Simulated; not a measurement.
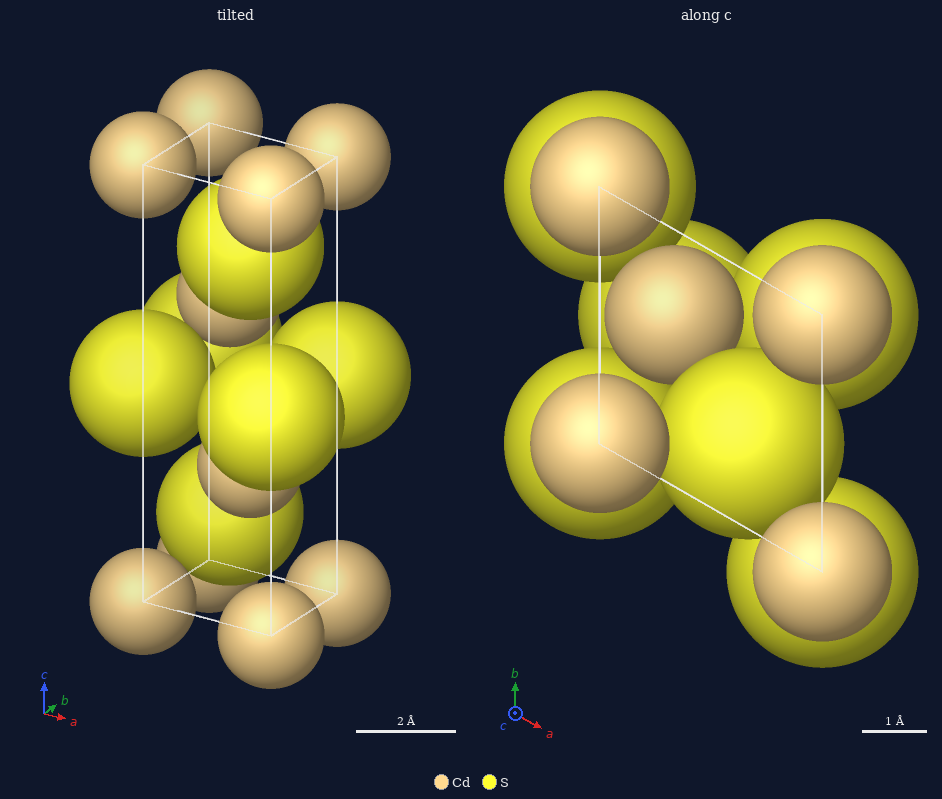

Structure drawing (space-filling), viewed slightly off an axis and along the c axis. The edges of the conventional unit cell are marked.

CdS, space group R-3m (No. 166), a = 4.015 Å, b = 4.015 Å, c = 9.115 Å, α = 90.00°, β = 90.00°, γ = 120.00°. The structure was taken from a structure type filled with these elements by a generator (whether the compound takes this form wasn't checked). The cell was then strained or its atoms displaced on purpose. It went into a calculation with the program.

This one geometry was computed with an electronic-structure code (DFT, plane waves, PAW) at three levels of theory: r2SCAN, PBE and HSE06. It was relaxed with r2SCAN and then strained.

Question: Which level gives the highest pressure at this volume, and what does that say about its equilibrium volume?

Answer: Highest: PBE (-1.6 GPa), which points to the largest equilibrium volume. Lowest, with the smallest volume: r2SCAN (-3.4 GPa) and HSE06 (-3.3 GPa). Levels within 0.5 GPa of each other can't be told apart.

Question: How does the band gap change with the level of theory?

Answer: PBE: a gap of 0.12 eV, indirect; r2SCAN: a gap of 0.60 eV, indirect; HSE06: a gap of 1.09 eV, indirect.

Question: Collect the results in a table.

Answer:
| level | cutoff (eV) | k-mesh of the run's cell | gap (eV) | pressure (GPa) |
| --- | --- | --- | --- | --- |
| r2SCAN | 500 | 8×8×8 | 0.60 | -3.4 |
| PBE | 420 | 8×8×8 | 0.12 | -1.6 |
| HSE06 | 420 | 6×6×6 | 1.09 | -3.3 |

Gaps are taken on the k-mesh, the band path or extra points of each run.

Wall time of the runs with 2 atoms in the input: PBE single point, 0.91 s; r2SCAN single point, 1.9 s; HSE06 single point, 27 s. They ran on 4 threads (processor not recorded). This isn't a like-for-like benchmark. The program was a development build.
